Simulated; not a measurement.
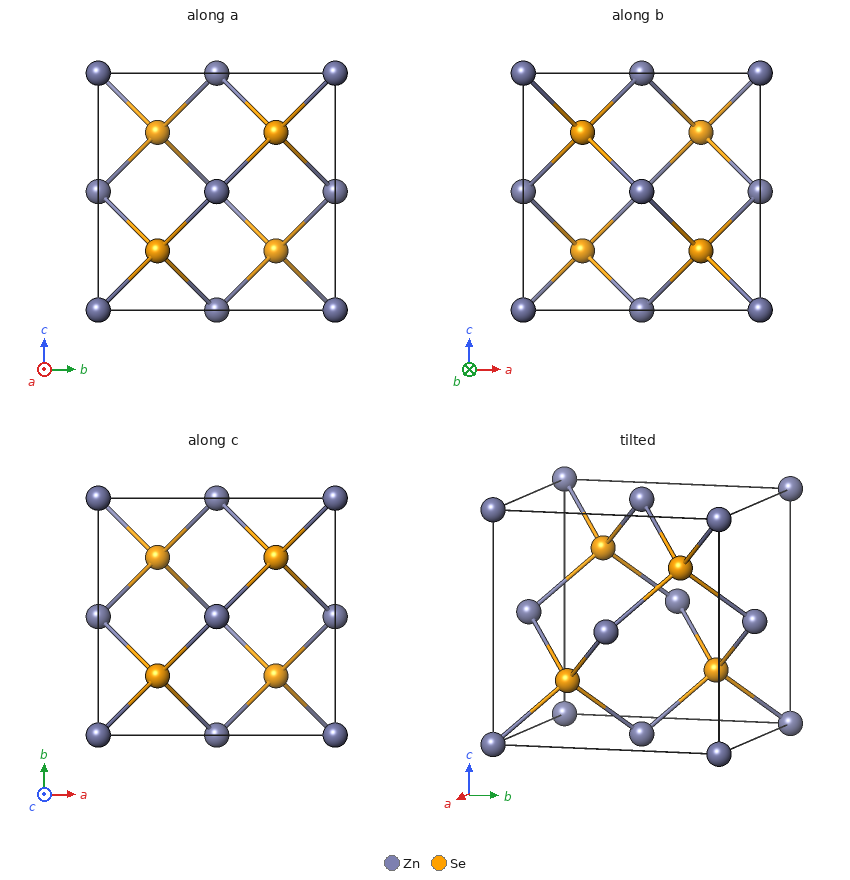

An orthographic ball-and-stick view of the structure, along the a axis, along the b axis, along the c axis and slightly off an axis. Thin lines show the conventional unit cell, with boundary atoms drawn in all their periodic places.

Lattice parameters: a = 5.665 Å, b = 5.665 Å, c = 5.665 Å, α = 90.00°, β = 90.00°, γ = 90.00°.

> Set out the cell and atoms as a table of Wyckoff sites.

Space group F-43m (No. 216).
```json
{"atom": "Zn", "site": "4a", "x": "0.0000", "y": "0.0000", "z": "0.0000"}
{"atom": "Se", "site": "4d", "x": "0.2500", "y": "0.2500", "z": "0.7500"}
```

The structure was taken from a structure type filled with these elements by a generator (whether the compound takes this form wasn't checked). This is the structure after a relaxation with the program, DFT, r2SCAN, plane waves, PAW.

Run time: the r2SCAN relaxation behind this (2 atoms in its input) took 3.8 s on 4 threads of AMD EPYC 9R14 (Zen 4), with a peak memory of 0.55 GiB. The host was shared with other jobs. The program was a development build.
